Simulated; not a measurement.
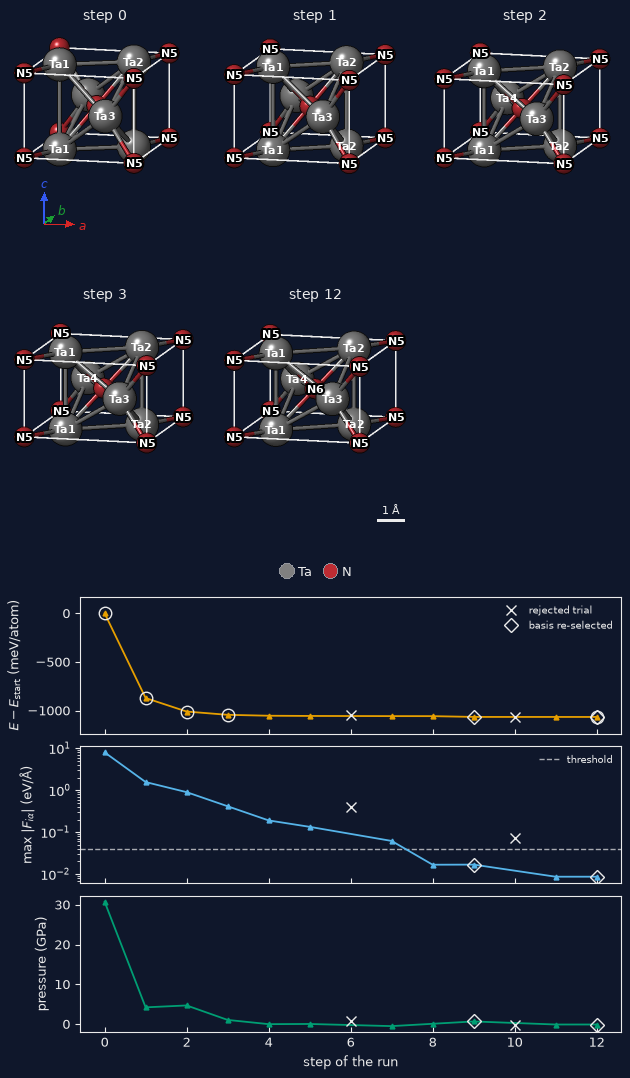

Frames of a relaxation of solid Ta₂N (built on the marcasite_58 type) (coarse preliminary run), marked on the history of the run. The picture is a ball-and-stick view of the cell of the calculation, seen slightly off an axis.

Case: marcasite type (Pnnm, No. 58).

Level of theory: DFT PBE, scalar-relativistic, plane waves, PAW. Set-up: plane-wave cutoff 420 eV; k-point mesh 4 × 4 × 6; occupations gaussian; smearing width 0.1 eV; no spin polarisation; cell and atoms relaxed; force threshold 0.04 eV/Å; at most 70 steps.

### Describe the path.

After 8 accepted moves (12 points after the start) the energy has fallen by 1065 meV per atom. The largest force component goes from 8 to 0.0087 eV/Å. Pressure: 30.75 GPa at the start and −0.10 GPa at the end. The line search rejected the trial steps at points 6, 10 of the run, counted from 0. The SCF was repeated twice at an unchanged geometry on a basis and grid sized afresh for the cell, which shifted the energy by 7.9 meV per atom at most. The largest moves relative to the cell, 0.31 Å, are those of Ta1, Ta2, Ta3 and Ta4. Ta4 goes roughly along [−1 −1 0]. N stays in place. Cell: a 4.349 → 4.972 Å (+14.3 %), b 5.308 → 5.429 Å (+2.3 %), c 3.314 → 2.989 Å (−9.8 %). Volume +5.4 %. Some distances before and after: Ta1–Ta2 2.167 → 2.969 Å, Ta1–Ta1 3.314 → 2.989 Å, Ta1–Ta2 (another image) 2.907 → 3.187 Å, Ta1–Ta4 3.159 → 3.102 Å. Among the angles between lasting bonds that change: Ta3–N5–Ta3 97.5° → 86.3°, Ta3–N5–Ta4 82.5° → 93.7°. The space group stays Pnnm (No. 58). The run took 36 s on 1 thread of Intel(R) Xeon(R) 6975P-C (Granite Rapids), on a shared host, peak memory 0.47 GiB. Energy changes below include the shifts from bases selected anew. From step 0 to 1: Ta atoms move most (0.17 Å), volume +4.9 %, energy −871 meV per atom. From step 1 to 2: Ta atoms move most (0.04 Å), volume −1.1 %, energy −139 meV per atom. From step 2 to 3: Ta atoms move most (0.03 Å), volume +1.1 %, energy −33.7 meV per atom. From step 3 to 12: Ta atoms move most (0.07 Å), volume +0.6 %, energy −21.8 meV per atom.

```tsv
step	E − E(0), meV/atom	largest force component, eV/Å	pressure, GPa	volume, Å³/atom	note
0	0.00	7.9790	30.75	12.752	
1	-871.07	1.5640	4.21	13.374	
2	-1009.91	0.8988	4.69	13.222	
3	-1043.60	0.4145	1.05	13.366	
4	-1052.98	0.1905	-0.01	13.445	
5	-1055.16	0.1340	0.03	13.427	
6	-1046.73	0.4025	0.85	13.381	rejected
7	-1056.94	0.0617	-0.51	13.440	
8	-1057.25	0.0168	0.08	13.411	
9	-1065.18	0.0169	0.67	13.411	same geometry, new basis
10	-1064.83	0.0730	-0.20	13.451	rejected
11	-1065.37	0.0087	-0.10	13.447	
12	-1065.44	0.0087	-0.10	13.447	same geometry, new basis
```
